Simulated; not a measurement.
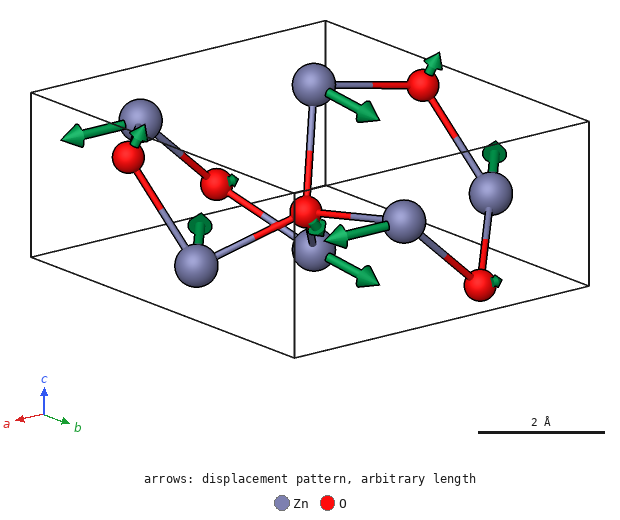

One vibrational mode of crystalline ZnO (a generated structure) at the zone centre. Displacements are drawn as green arrows; their common scale and sign are arbitrary. The picture is a ball-and-stick view of the cell of the calculation, seen from a free direction.

All numbers below come from DFT PBE, scalar-relativistic, plane waves, PAW. Set-up: plane-wave cutoff 420 eV; k-point mesh 6 × 6 × 10; occupations fixed; no spin polarisation.

Frequencies are those without the non-analytic (LO–TO) term.

Question: Give the symmetry, activity and frequency of this mode.

Answer: This is the E mode (doubly degenerate; one member of the set is drawn) at 237 cm⁻¹, optical level 4 of 10, counted from below, infrared- and Raman-active by symmetry. The kinetic energy is shared as Zn 97 %, O 3 %. Its infrared intensity is 0.17 (D/Å)²/amu for the set.

Timing: the PBE phonon run behind this took 41 min of wall time on one thread of Arm Neoverse V1, with a peak memory of 2 GiB. The host was shared with other jobs. The program was a development build.
